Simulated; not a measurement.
System: Bi, space group Im-3m, 1 atom in the cell.

```cif
data_structure
_symmetry_space_group_name_H-M 'Im-3m'
_symmetry_Int_Tables_number 229
_cell_length_a 3.9859
_cell_length_b 3.9859
_cell_length_c 3.9859
_cell_angle_alpha 90.000
_cell_angle_beta 90.000
_cell_angle_gamma 90.000
_cell_volume 63.33
loop_
_atom_site_label
_atom_site_type_symbol
_atom_site_symmetry_multiplicity
_atom_site_Wyckoff_symbol
_atom_site_fract_x
_atom_site_fract_y
_atom_site_fract_z
_atom_site_occupancy
Bi1 Bi 2 a 0.00000 0.00000 0.00000 1
```

Method: DFT, PBE, all-electron LAPW, scalar-relativistic, no spin polarisation, 13×13×13 k mesh.

What does the calculation give for the electronic structure? The path is Γ–H–N–Γ–P–H–P–N.

A metal: 3 bands cross the Fermi level along this path. Bands cross the Fermi level on every line of the path. The density of states at the Fermi level is about 0.68 per eV and cell (mean within 0.25 eV). By projected weight, the states within 0.3 eV of the Fermi level are Bi 6p almost alone.

Spin-orbit coupling is left out, which matters for Bi.

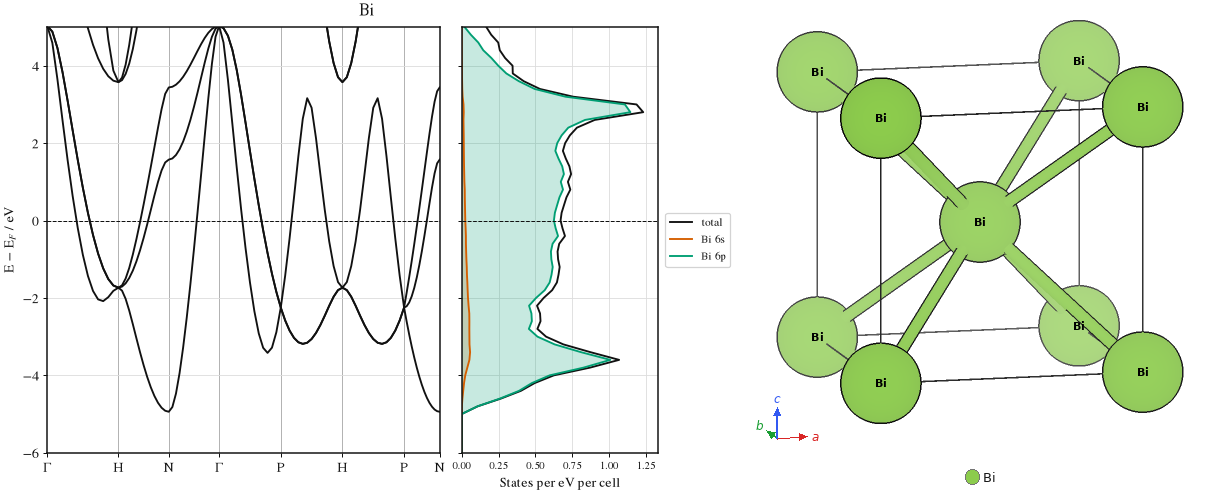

Band structure and density of states, beside the structure. Energies are counted from the Fermi level. The path runs straight from each named point to the next. The partial curves are projected on atomic shells.

The run behind this needed 17 s on one thread of Arm Neoverse V1. Command: `dft run input.yaml --threads 1 --pin off --max-ram 2048MiB --backend cpu --events-out ev --progress --plain --runs-dir out`. The host was shared, so the time is rough. The program was a development build.
